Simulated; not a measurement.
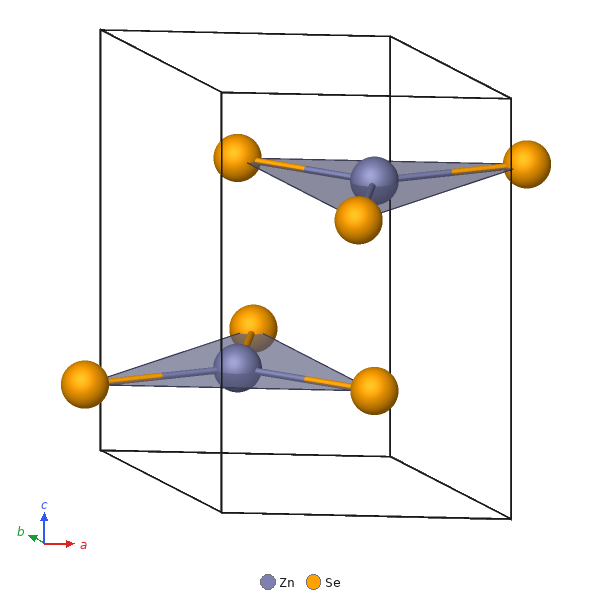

The figure gives a polyhedral picture of the atoms, viewed slightly off an axis. The wireframe shows the conventional unit cell. A few atoms beyond the faces are included.

ZnSe, space group P6_3/mmc (No. 194), a = 4.151 Å, b = 4.151 Å, c = 6.175 Å, α = 90.00°, β = 90.00°, γ = 120.00°. The model was built from a structure type filled with these elements by a generator (whether the compound takes this form wasn't checked). Earlier steps of the study may have refined or changed the cell and positions. It was run through an electronic-structure code as a DFT input.

This one geometry was computed with an electronic-structure code (DFT, plane waves, PAW) at six levels of theory: LDA, PBE with spin-orbit coupling, HSE06, r2SCAN, PBE and PBE0. It was relaxed beforehand with r2SCAN.

> Which level gives the highest pressure at this volume, and what does that say about its equilibrium volume?

Highest: PBE with spin-orbit coupling (2.0 GPa) and PBE (2.0 GPa), which points to the largest equilibrium volume. Lowest, with the smallest volume: LDA (-3.3 GPa). Levels within 0.5 GPa of each other can't be told apart.

> How does the band gap change with the level of theory?

LDA: a gap of 0.12 eV, direct; PBE with spin-orbit coupling: a gap of 0.30 eV, direct; PBE: a gap of 0.34 eV, direct; r2SCAN: a gap of 0.84 eV, direct; HSE06: a gap of 1.38 eV, direct; PBE0: a gap of 2.03 eV, direct.

> Collect the results in a table.

| level | cutoff (eV) | k-mesh of the run's cell | gap (eV) | pressure (GPa) |
| --- | --- | --- | --- | --- |
| LDA | 420 | 12×12×4 | 0.12 | -3.3 |
| PBE with spin-orbit coupling | 420 | 12×12×4 | 0.30 | 2.0 |
| HSE06 | 420 | 6×6×4 | 1.38 | 1.1 |
| r2SCAN | 500 | 12×12×4 | 0.84 | 0.0 |
| PBE | 420 | 12×12×4 | 0.34 | 2.0 |
| PBE0 | 420 | 6×6×4 | 2.03 | 0.9 |

Gaps are taken on the k-mesh, the band path or extra points of each run.

Run times: 6 timed runs behind this (inputs of 4 atoms) took 12 s to 12 min of wall time each (median 55 s), on 2 threads of Intel Xeon at 2.5 GHz (Skylake/Cascade Lake). Among them: LDA single point, 12 s; PBE band structure, 25 s; r2SCAN single point, 33 s; PBE0 single point, 11 min; HSE06 single point, 12 min. Launch command: `dft run input.yaml --threads 2 --pin off --max-ram 2211MiB --backend cpu --events-out ev --progress --plain --runs-dir out`. The times give a sense of scale, and aren't a controlled comparison. The hosts were shared, so the times are rough. The program was a development build.
